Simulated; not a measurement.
Geometry relaxation of Mo4Te8HCl (part 2 of 2)

The same run, continued: Mo4Te8HCl (slab, 14 atoms in the cell); DFT PBE-D3(BJ), scalar-relativistic, plane waves, PAW, no spin polarisation; cutoff 420 eV, 2×2×1 k-mesh, Fermi–Dirac smearing of 0.02 eV. It belongs to a series of runs on one base structure; here: start relaxed.

Geometry of the input (Å; fractional positions):
```
7.1000  0.0000  0.0000
-3.5500  6.1488  0.0000
0.0000  0.0000  15.1500
Mo 0.0000  0.0000  0.1700
Te 0.3333  0.1667  0.2739
Te 0.3333  0.1667  0.0660
Mo 0.0000  0.5000  0.1700
Te 0.3333  0.6667  0.2739
Te 0.3333  0.6667  0.0660
Mo 0.5000  0.0000  0.1700
Te 0.8333  0.1667  0.2739
Te 0.8333  0.1667  0.0660
Mo 0.5000  0.5000  0.1700
Te 0.8333  0.6667  0.2739
Te 0.8333  0.6667  0.0660
Cl 0.0889  0.6674  0.4713
H  -0.1016  0.5355  0.5010
```

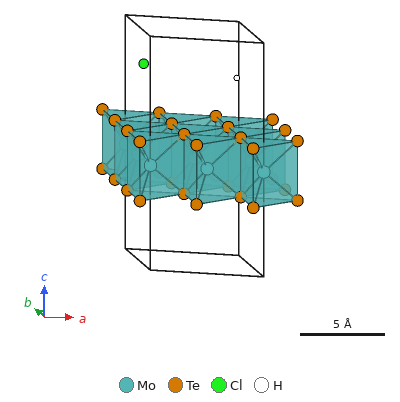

Fig. 1: The geometry at step 9 of the log (polyhedral view of the cell of the calculation, with the vacuum cut short, seen slightly off an axis; polyhedra are completed across the faces of the cell).

**Output, continued**
```
--- Relaxed structure (16 steps of the walk, 16 accepted, 0 SCFs on fresh bases) ---
  F+E_penalty+E_count = -76768.31091754 eV   max|allowed force component| = 3.862e-2 eV/Å
  atoms:
    - { symbol: Mo, position: [0.005760621764514098, 0.005066025456318046, 0.17078129252458493] }
    - { symbol: Te, position: [0.33832911211882477, 0.1696205073670661, 0.28995852494631524] }
    - { symbol: Te, position: [0.33820051581314925, 0.17013553347034988, 0.05166880226463453] }
    - { symbol: Mo, position: [0.005614415876957213, 0.5029197739776254, 0.17086203316906132] }
    - { symbol: Te, position: [0.3384047540295771, 0.6704605877789344, 0.2898279110339455] }
    - { symbol: Te, position: [0.3382713296124594, 0.6699178299138882, 0.05174593779840504] }
    - { symbol: Mo, position: [0.504967844683367, 0.003463470232351364, 0.17064140860328295] }
    - { symbol: Te, position: [0.8380090368920554, 0.17029520052308947, 0.28995443147926947] }
    - { symbol: Te, position: [0.8383727915431478, 0.1702657744617848, 0.051762740872074296] }
    - { symbol: Mo, position: [0.5033548688673912, 0.5024365553826422, 0.17077876285103963] }
    - { symbol: Te, position: [0.8382185987153361, 0.6704992666863977, 0.2882790487506376] }
    - { symbol: Te, position: [0.8380697382511115, 0.6701576618000301, 0.05232900115962131] }
    - { symbol: Cl, position: [-0.001918919085450499, 0.5495226966322494, 0.5159058020650489] }
    - { symbol: H, position: [-0.06965920908244005, 0.6113869163172729, 0.4473855024820788] }
```

**Trajectory as extended XYZ (Å, eV, eV/Å), 16 frames, from step=1 to step=16**
```
14
Lattice="7.1000 0.0000 0.0000 -3.5500 6.1488 0.0000 0.0000 0.0000 15.1500" Properties=species:S:1:pos:R:3:forces:R:3 step=1 energy=-76764.72488
Mo    0.0000    0.0000    2.5750    0.0061  -0.0173   0.0234
Te    1.7750    1.0248    4.1500    0.0117   0.0224   4.2443
Te    1.7750    1.0248    1.0000   -0.0011  -0.0027  -4.2093
Mo   -1.7750    3.0744    2.5750   -0.0033   0.0355   0.0870
Te    0.0000    4.0992    4.1500    0.1536   0.0110   4.0337
Te    0.0000    4.0992    1.0000   -0.0011  -0.0025  -4.2168
Mo    3.5500    0.0000    2.5750   -0.0038  -0.0080  -0.0186
Te    5.3250    1.0248    4.1500   -0.0083  -0.0005   4.2280
Te    5.3250    1.0248    1.0000    0.0017   0.0023  -4.2127
Mo    1.7750    3.0744    2.5750   -0.0040   0.0114  -0.1035
Te    3.5500    4.0992    4.1500   -0.1719  -0.0286   4.0263
Te    3.5500    4.0992    1.0000    0.0009  -0.0024  -4.2211
Cl   -1.7378    4.1035    7.1400    0.2592   0.1345   0.2185
H    -2.6222    3.2924    7.5900   -0.2399  -0.1553   0.1213
14
Lattice="7.1000 0.0000 0.0000 -3.5500 6.1488 0.0000 0.0000 0.0000 15.1500" Properties=species:S:1:pos:R:3:forces:R:3 step=2 energy=-76768.02311
Mo    0.0002   -0.0001    2.5756   -0.0045   0.0077  -0.0168
Te    1.7757    1.0263    4.3450    0.0074   0.0208   0.4386
Te    1.7748    1.0241    0.8055   -0.0057  -0.0267  -0.4633
Mo   -1.7751    3.0758    2.5782   -0.0016   0.0221   0.0085
Te    0.0081    4.0998    4.3354    0.1753   0.0089   0.2413
Te   -0.0007    4.0992    0.8054   -0.0233   0.0040  -0.4666
Mo    3.5499    0.0004    2.5737    0.0073   0.0167  -0.0271
Te    5.3245    1.0247    4.3448   -0.0051   0.0001   0.4576
Te    5.3253    1.0254    0.8063    0.0058   0.0118  -0.4327
Mo    1.7747    3.0736    2.5687   -0.0038  -0.0178  -0.1013
Te    3.5409    4.0976    4.3352   -0.1850  -0.0250   0.2531
Te    3.5506    4.0993    0.8053    0.0195   0.0066  -0.4618
Cl   -1.7310    4.1034    7.1580    0.1840   0.0449   0.4682
H    -2.6278    3.2912    7.5928   -0.1703  -0.0741   0.1015
14
Lattice="7.1000 0.0000 0.0000 -3.5500 6.1488 0.0000 0.0000 0.0000 15.1500" Properties=species:S:1:pos:R:3:forces:R:3 step=3 energy=-76768.15770
Mo   -0.0012    0.0055    2.5640   -0.0115   0.0001  -0.0357
Te    1.7769    1.0327    4.3572   -0.0081  -0.0507   0.0315
Te    1.7726    1.0054    0.7540    0.0027   0.0379  -0.1139
Mo   -1.7754    3.0806    2.5732    0.0071  -0.0071  -0.0654
Te    0.0366    4.1007    4.3292   -0.1004  -0.0065   0.0805
Te   -0.0113    4.1056    0.7651    0.0284  -0.0181  -0.1332
Mo    3.5515    0.0089    2.5585    0.0100  -0.0087  -0.0344
Te    5.3235    1.0265    4.3635    0.0037   0.0549   0.0797
Te    5.3276    1.0348    0.7705   -0.0046   0.0098  -0.0745
Mo    1.7731    3.0592    2.5291    0.0001   0.0208  -0.0108
Te    3.5103    4.0926    4.3307    0.1215   0.0071   0.1165
Te    3.5594    4.1053    0.7662   -0.0307  -0.0238  -0.1259
Cl   -1.6860    4.0961    7.3486   -0.2138  -0.2172   0.3295
H    -2.6675    3.2869    7.6201    0.1957   0.2017  -0.0441
14
Lattice="7.1000 0.0000 0.0000 -3.5500 6.1488 0.0000 0.0000 0.0000 15.1500" Properties=species:S:1:pos:R:3:forces:R:3 step=4 energy=-76768.20703
Mo   -0.0016    0.0047    2.5459   -0.0016   0.0064  -0.0261
Te    1.7767    1.0267    4.3436   -0.0020  -0.0019  -0.0063
Te    1.7739    1.0148    0.7379   -0.0013  -0.0037  -0.0523
Mo   -1.7741    3.0814    2.5494    0.0072  -0.0109  -0.0583
Te    0.0230    4.1012    4.3216   -0.0403  -0.0023   0.0648
Te   -0.0030    4.1040    0.7422   -0.0066   0.0012  -0.0558
Mo    3.5530    0.0071    2.5415    0.0010  -0.0039  -0.0246
Te    5.3245    1.0328    4.3488   -0.0005   0.0017   0.0100
Te    5.3272    1.0329    0.7482    0.0010   0.0089  -0.0364
Mo    1.7744    3.0648    2.5225   -0.0025   0.0032   0.0105
Te    3.5267    4.0951    4.3229    0.0588   0.0090   0.0846
Te    3.5535    4.1035    0.7435    0.0059   0.0014  -0.0508
Cl   -1.6645    4.0780    7.5371   -0.2733  -0.2225   0.1684
H    -2.6998    3.2936    7.6249    0.2541   0.2133  -0.0276
14
Lattice="7.1000 0.0000 0.0000 -3.5500 6.1488 0.0000 0.0000 0.0000 15.1500" Properties=species:S:1:pos:R:3:forces:R:3 step=5 energy=-76768.23319
Mo    0.0061    0.0078    2.5245    0.0006   0.0052  -0.0013
Te    1.7834    1.0326    4.3225    0.0015  -0.0049  -0.0009
Te    1.7807    1.0258    0.7193    0.0010  -0.0003  -0.0184
Mo   -1.7668    3.0838    2.5267    0.0033  -0.0049  -0.0211
Te    0.0189    4.1057    4.3135   -0.0135   0.0049   0.0261
Te    0.0046    4.1064    0.7205    0.0025   0.0038  -0.0196
Mo    3.5581    0.0080    2.5204   -0.0001   0.0013   0.0012
Te    5.3306    1.0339    4.3260   -0.0003   0.0009   0.0039
Te    5.3332    1.0353    0.7249    0.0009  -0.0024  -0.0116
Mo    1.7818    3.0768    2.5119   -0.0019  -0.0057   0.0032
Te    3.5463    4.1024    4.3148    0.0135   0.0046   0.0161
Te    3.5600    4.1070    0.7224   -0.0011   0.0033  -0.0182
Cl   -1.6907    4.0206    7.7269   -0.0350  -0.0375   0.0581
H    -2.7561    3.2944    7.6556    0.0289   0.0319  -0.0180
14
Lattice="7.1000 0.0000 0.0000 -3.5500 6.1488 0.0000 0.0000 0.0000 15.1500" Properties=species:S:1:pos:R:3:forces:R:3 step=6 energy=-76768.23321
Mo    0.0061    0.0078    2.5245    0.0006   0.0052  -0.0009
Te    1.7834    1.0326    4.3225    0.0010  -0.0050  -0.0013
Te    1.7807    1.0258    0.7193    0.0005  -0.0004  -0.0183
Mo   -1.7668    3.0838    2.5267    0.0033  -0.0049  -0.0207
Te    0.0189    4.1057    4.3135   -0.0131   0.0049   0.0266
Te    0.0046    4.1064    0.7205    0.0029   0.0038  -0.0204
Mo    3.5581    0.0080    2.5204   -0.0001   0.0012   0.0016
Te    5.3306    1.0339    4.3260    0.0001   0.0003   0.0041
Te    5.3332    1.0353    0.7249    0.0014  -0.0031  -0.0120
Mo    1.7818    3.0768    2.5119   -0.0020  -0.0057   0.0035
Te    3.5463    4.1024    4.3148    0.0131   0.0052   0.0161
Te    3.5600    4.1070    0.7224   -0.0015   0.0040  -0.0184
Cl   -1.6907    4.0206    7.7269   -0.0351  -0.0375   0.0581
H    -2.7561    3.2944    7.6556    0.0287   0.0319  -0.0181
14
Lattice="7.1000 0.0000 0.0000 -3.5500 6.1488 0.0000 0.0000 0.0000 15.1500" Properties=species:S:1:pos:R:3:forces:R:3 step=7 energy=-76768.23739
Mo    0.0099    0.0113    2.5202    0.0008   0.0052   0.0132
Te    1.7865    1.0371    4.3186    0.0015  -0.0064   0.0021
Te    1.7841    1.0319    0.7159    0.0000   0.0043  -0.0026
Mo   -1.7634    3.0865    2.5215    0.0040  -0.0019   0.0003
Te    0.0170    4.1096    4.3157   -0.0010   0.0053   0.0027
Te    0.0081    4.1099    0.7159    0.0056  -0.0001  -0.0056
Mo    3.5604    0.0103    2.5166   -0.0001   0.0013   0.0099
Te    5.3335    1.0360    4.3209   -0.0005   0.0035   0.0036
Te    5.3359    1.0376    0.7196    0.0018  -0.0032  -0.0011
Mo    1.7845    3.0834    2.5122   -0.0025  -0.0062   0.0010
Te    3.5545    4.1074    4.3154   -0.0034  -0.0016  -0.0127
Te    3.5626    4.1107    0.7186   -0.0037   0.0008  -0.0058
Cl   -1.6898    3.9565    7.8523   -0.4568  -0.2789  -0.0869
H    -2.7937    3.3123    7.5667    0.4543   0.2778   0.0818
14
Lattice="7.1000 0.0000 0.0000 -3.5500 6.1488 0.0000 0.0000 0.0000 15.1500" Properties=species:S:1:pos:R:3:forces:R:3 step=8 energy=-76768.24751
Mo    0.0054    0.0169    2.5234    0.0024   0.0057   0.0130
Te    1.7823    1.0407    4.3227    0.0006   0.0000  -0.0001
Te    1.7802    1.0364    0.7191   -0.0003   0.0019  -0.0010
Mo   -1.7675    3.0909    2.5253    0.0051  -0.0020  -0.0151
Te    0.0119    4.1140    4.3202   -0.0002   0.0050   0.0045
Te    0.0038    4.1145    0.7191    0.0019   0.0006  -0.0025
Mo    3.5562    0.0147    2.5207   -0.0009   0.0007   0.0033
Te    5.3294    1.0411    4.3249   -0.0027   0.0014   0.0016
Te    5.3313    1.0421    0.7231    0.0004  -0.0007  -0.0014
Mo    1.7791    3.0871    2.5156   -0.0039  -0.0059   0.0067
Te    3.5493    4.1126    4.3161    0.0017  -0.0071   0.0123
Te    3.5575    4.1154    0.7223   -0.0004  -0.0003  -0.0042
Cl   -1.6799    3.9067    7.8941   -0.0460  -0.0381   0.0079
H    -2.7490    3.3074    7.4834    0.0424   0.0391  -0.0246
14
Lattice="7.1000 0.0000 0.0000 -3.5500 6.1488 0.0000 0.0000 0.0000 15.1500" Properties=species:S:1:pos:R:3:forces:R:3 step=9 energy=-76768.24751
Mo    0.0054    0.0169    2.5234    0.0024   0.0058   0.0130
Te    1.7823    1.0407    4.3227    0.0004  -0.0001   0.0001
Te    1.7802    1.0364    0.7191   -0.0005   0.0019  -0.0011
Mo   -1.7675    3.0909    2.5253    0.0051  -0.0020  -0.0150
Te    0.0119    4.1140    4.3202   -0.0004   0.0048   0.0046
Te    0.0038    4.1145    0.7191    0.0017   0.0004  -0.0026
Mo    3.5562    0.0147    2.5207   -0.0010   0.0007   0.0033
Te    5.3294    1.0411    4.3249   -0.0026   0.0016   0.0016
Te    5.3313    1.0421    0.7231    0.0006  -0.0005  -0.0013
Mo    1.7791    3.0871    2.5156   -0.0039  -0.0060   0.0067
Te    3.5493    4.1126    4.3161    0.0020  -0.0071   0.0123
Te    3.5575    4.1154    0.7223   -0.0002  -0.0002  -0.0040
Cl   -1.6799    3.9067    7.8941   -0.0462  -0.0385   0.0075
H    -2.7490    3.3074    7.4834    0.0426   0.0392  -0.0251
14
Lattice="7.1000 0.0000 0.0000 -3.5500 6.1488 0.0000 0.0000 0.0000 15.1500" Properties=species:S:1:pos:R:3:forces:R:3 step=10 energy=-76768.24854
Mo    0.0035    0.0211    2.5363    0.0030   0.0071   0.0128
Te    1.7807    1.0441    4.3360   -0.0024   0.0003  -0.0047
Te    1.7778    1.0399    0.7305    0.0005   0.0016   0.0067
Mo   -1.7687    3.0943    2.5364    0.0061  -0.0033  -0.0120
Te    0.0092    4.1180    4.3335   -0.0023   0.0031   0.0004
Te    0.0023    4.1185    0.7300   -0.0010  -0.0006   0.0055
Mo    3.5540    0.0183    2.5329   -0.0004  -0.0006  -0.0024
Te    5.3268    1.0454    4.3376    0.0000  -0.0008  -0.0039
Te    5.3297    1.0450    0.7344   -0.0013   0.0026   0.0055
Mo    1.7760    3.0900    2.5280   -0.0048  -0.0047   0.0135
Te    3.5474    4.1152    4.3274    0.0057  -0.0108   0.0124
Te    3.5549    4.1193    0.7342    0.0017  -0.0031   0.0074
Cl   -1.6723    3.8158    7.9380   -0.6346  -0.2946  -0.3624
H    -2.7313    3.3555    7.2949    0.6299   0.3038   0.3211
14
Lattice="7.1000 0.0000 0.0000 -3.5500 6.1488 0.0000 0.0000 0.0000 15.1500" Properties=species:S:1:pos:R:3:forces:R:3 step=11 energy=-76768.25124
Mo    0.0034    0.0210    2.5441    0.0039   0.0079   0.0107
Te    1.7806    1.0437    4.3426   -0.0031   0.0003   0.0065
Te    1.7767    1.0411    0.7380    0.0011  -0.0027  -0.0003
Mo   -1.7677    3.0940    2.5413    0.0046  -0.0066  -0.0009
Te    0.0074    4.1193    4.3400   -0.0031   0.0001   0.0178
Te    0.0033    4.1186    0.7361   -0.0033   0.0010   0.0004
Mo    3.5535    0.0186    2.5387    0.0005   0.0015   0.0003
Te    5.3259    1.0460    4.3431    0.0040  -0.0059   0.0055
Te    5.3301    1.0444    0.7408   -0.0010   0.0012  -0.0025
Mo    1.7751    3.0903    2.5362   -0.0031  -0.0086   0.0227
Te    3.5495    4.1133    4.3343    0.0081  -0.0073   0.0180
Te    3.5540    4.1191    0.7418    0.0040  -0.0007   0.0043
Cl   -1.7190    3.7202    8.0207   -0.7931  -0.2459  -0.7342
H    -2.6829    3.4509    7.1324    0.7796   0.2649   0.6517
14
Lattice="7.1000 0.0000 0.0000 -3.5500 6.1488 0.0000 0.0000 0.0000 15.1500" Properties=species:S:1:pos:R:3:forces:R:3 step=12 energy=-76768.28287
Mo    0.0056    0.0214    2.5505    0.0026   0.0066   0.0062
Te    1.7820    1.0416    4.3512    0.0002  -0.0005   0.0022
Te    1.7793    1.0399    0.7445   -0.0013   0.0014   0.0058
Mo   -1.7649    3.0910    2.5487    0.0050  -0.0072  -0.0025
Te    0.0081    4.1178    4.3494   -0.0046   0.0003   0.0089
Te    0.0048    4.1170    0.7432    0.0006  -0.0025   0.0071
Mo    3.5552    0.0169    2.5464    0.0016   0.0024  -0.0011
Te    5.3284    1.0431    4.3512    0.0003  -0.0015   0.0053
Te    5.3311    1.0425    0.7468    0.0019   0.0007   0.0040
Mo    1.7755    3.0879    2.5449   -0.0022  -0.0089   0.0243
Te    3.5519    4.1134    4.3385    0.0194  -0.0086   0.0326
Te    3.5557    4.1170    0.7508    0.0009  -0.0006   0.0014
Cl   -1.8024    3.5954    8.0512   -0.3906  -0.0209  -0.5257
H    -2.6202    3.5956    7.0129    0.3655   0.0374   0.4299
14
Lattice="7.1000 0.0000 0.0000 -3.5500 6.1488 0.0000 0.0000 0.0000 15.1500" Properties=species:S:1:pos:R:3:forces:R:3 step=13 energy=-76768.30555
Mo    0.0117    0.0199    2.5732    0.0010   0.0010   0.0031
Te    1.7886    1.0373    4.3744   -0.0025   0.0068   0.0145
Te    1.7841    1.0409    0.7681    0.0067  -0.0109   0.0045
Mo   -1.7578    3.0868    2.5689    0.0035  -0.0003   0.0254
Te    0.0107    4.1171    4.3720    0.0246  -0.0028   0.0041
Te    0.0137    4.1131    0.7669   -0.0083   0.0057   0.0013
Mo    3.5611    0.0153    2.5672    0.0037  -0.0015   0.0004
Te    5.3334    1.0407    4.3730    0.0084  -0.0131   0.0088
Te    5.3380    1.0392    0.7673   -0.0028   0.0012   0.0022
Mo    1.7822    3.0857    2.5725   -0.0012  -0.0010   0.0069
Te    3.5642    4.1117    4.3619   -0.0275   0.0132  -0.0295
Te    3.5600    4.1142    0.7742    0.0118   0.0005   0.0097
Cl   -1.8578    3.4787    7.9059   -0.1872   0.0502  -0.2458
H    -2.6422    3.7400    6.8844    0.1698  -0.0495   0.1939
14
Lattice="7.1000 0.0000 0.0000 -3.5500 6.1488 0.0000 0.0000 0.0000 15.1500" Properties=species:S:1:pos:R:3:forces:R:3 step=14 energy=-76768.30586
Mo    0.0217    0.0297    2.5892   -0.0005   0.0025  -0.0077
Te    1.7960    1.0433    4.3967    0.0176  -0.0287  -0.0104
Te    1.8001    1.0349    0.7838   -0.0210   0.0365  -0.0027
Mo   -1.7457    3.0879    2.6008    0.0000  -0.0046  -0.0187
Te    0.0337    4.1171    4.3962   -0.0791   0.0038   0.0066
Te    0.0133    4.1178    0.7879    0.0418  -0.0216   0.0075
Mo    3.5719    0.0167    2.5918    0.0013   0.0039  -0.0029
Te    5.3474    1.0355    4.3999   -0.0209   0.0504   0.0051
Te    5.3428    1.0472    0.7899    0.0213  -0.0125   0.0093
Mo    1.7864    3.0827    2.5841    0.0016  -0.0005   0.0044
Te    3.5550    4.1224    4.3652    0.0880  -0.0152   0.0232
Te    3.5775    4.1156    0.8007   -0.0398   0.0027  -0.0295
Cl   -1.9812    3.3866    7.8070   -0.1154   0.0885  -0.2089
H    -2.6288    3.8032    6.7367    0.1049  -0.1053   0.2241
14
Lattice="7.1000 0.0000 0.0000 -3.5500 6.1488 0.0000 0.0000 0.0000 15.1500" Properties=species:S:1:pos:R:3:forces:R:3 step=15 energy=-76768.31092
Mo    0.0229    0.0312    2.5873   -0.0006   0.0009   0.0039
Te    1.8000    1.0430    4.3929   -0.0029   0.0118   0.0022
Te    1.7972    1.0461    0.7828    0.0070  -0.0085   0.0039
Mo   -1.7455    3.0923    2.5886    0.0014  -0.0006  -0.0110
Te    0.0225    4.1225    4.3909    0.0222   0.0014  -0.0002
Te    0.0235    4.1192    0.7840   -0.0102   0.0071   0.0001
Mo    3.5730    0.0213    2.5852    0.0014   0.0003  -0.0056
Te    5.3453    1.0471    4.3928    0.0053  -0.0167  -0.0051
Te    5.3480    1.0469    0.7842   -0.0053   0.0039  -0.0028
Mo    1.7902    3.0894    2.5873    0.0013   0.0026   0.0145
Te    3.5711    4.1228    4.3674   -0.0291   0.0090  -0.0145
Te    3.5712    4.1207    0.7928    0.0113   0.0004   0.0031
Cl   -1.9644    3.3789    7.8160   -0.0209   0.0131  -0.0271
H    -2.6650    3.7593    6.7779    0.0195  -0.0241   0.0386
14
Lattice="7.1000 0.0000 0.0000 -3.5500 6.1488 0.0000 0.0000 0.0000 15.1500" Properties=species:S:1:pos:R:3:forces:R:3 step=16 energy=-76768.31092
Mo    0.0229    0.0312    2.5873   -0.0006   0.0008   0.0041
Te    1.8000    1.0430    4.3929   -0.0029   0.0116   0.0021
Te    1.7972    1.0461    0.7828    0.0071  -0.0087   0.0039
Mo   -1.7455    3.0923    2.5886    0.0014  -0.0006  -0.0107
Te    0.0225    4.1225    4.3909    0.0222   0.0015  -0.0003
Te    0.0235    4.1192    0.7840   -0.0103   0.0073   0.0000
Mo    3.5730    0.0213    2.5852    0.0014   0.0002  -0.0054
Te    5.3453    1.0471    4.3928    0.0053  -0.0169  -0.0053
Te    5.3480    1.0469    0.7842   -0.0053   0.0038  -0.0028
Mo    1.7902    3.0894    2.5873    0.0013   0.0025   0.0146
Te    3.5711    4.1228    4.3674   -0.0291   0.0090  -0.0145
Te    3.5712    4.1207    0.7928    0.0114   0.0005   0.0030
Cl   -1.9644    3.3789    7.8160   -0.0212   0.0131  -0.0273
H    -2.6650    3.7593    6.7779    0.0193  -0.0243   0.0386
```

**Results in brief**

| quantity | value |
| --- | --- |
| outcome | converged |
| electrons treated | 192 |
| free energy | −76768.3109 eV |
| Fermi energy | 3.640 eV |
| final volume | 661.39 Å³ |
| largest force (length of the vector) at the end | 0.050 eV/Å |
| wall time | 87 s (CPU time 2.8 min) |
| peak memory | 1.3 GiB |

The input asks for low accuracy. The k-point mesh is coarse for a cell of this size, so the results may not be converged.

Hardware used: 2 threads of AMD EPYC 7B13 (Zen 3). The host was shared with other jobs. The program was a development build.
